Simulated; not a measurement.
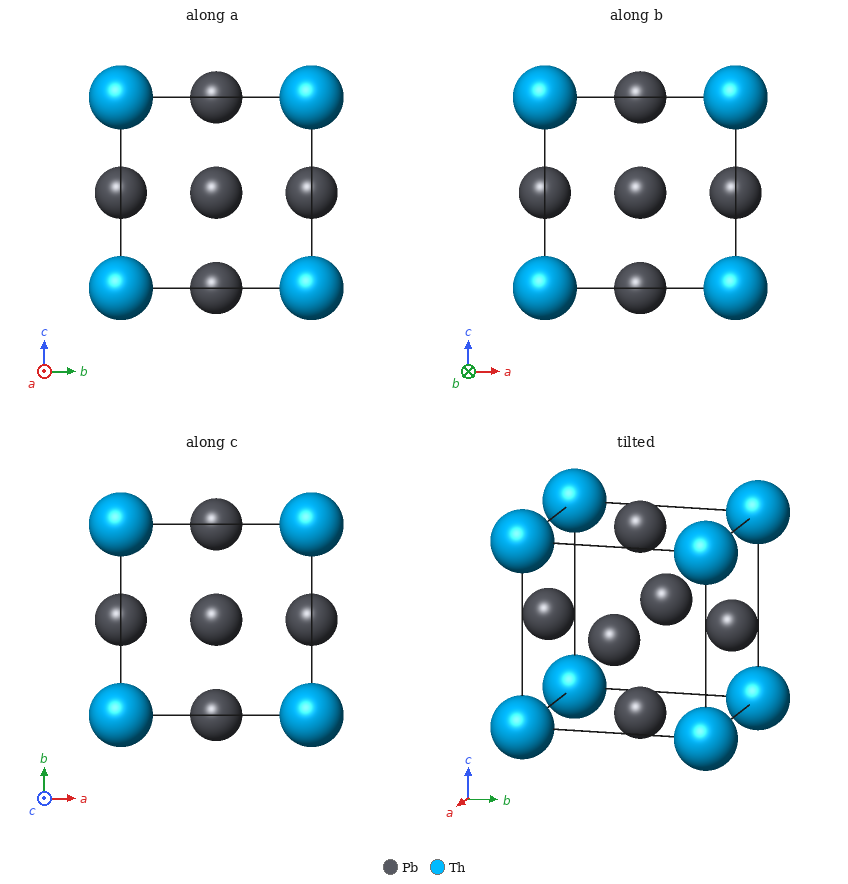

We look at a spheres-only model of the crystal along the a axis, along the b axis, along the c axis and slightly off an axis. Thin lines show the conventional unit cell, with boundary atoms drawn in all their periodic places.

Lattice parameters: a = 4.894 Å, b = 4.894 Å, c = 4.894 Å, α = 90.00°, β = 90.00°, γ = 90.00°. Put a along x and b in the xy plane.

> Give the structure in the form of a POSCAR file.

```
Pb Th
1.0
     4.894    0.000    0.000
     0.000    4.894    0.000
     0.000    0.000    4.894
Pb Th
3 1
Direct
  0.0000 0.5000 0.5000
  0.5000 0.0000 0.5000
  0.5000 0.5000 0.0000
  0.0000 0.0000 0.0000
```

The cell started as a generated cell, made by putting these elements into a known structure type (the compound may or may not exist in this form). The final geometry of a relaxation with DFT, PAW plane waves, r2SCAN is shown.

Timing: the run behind this (4 atoms in its input) took 47 s of wall time on 2 threads (processor not recorded). Command: `dft run input.yaml --threads 2 --pin off --max-ram 2560MiB --backend cpu --events-out ev --progress --plain --runs-dir out`. The program was a development build.
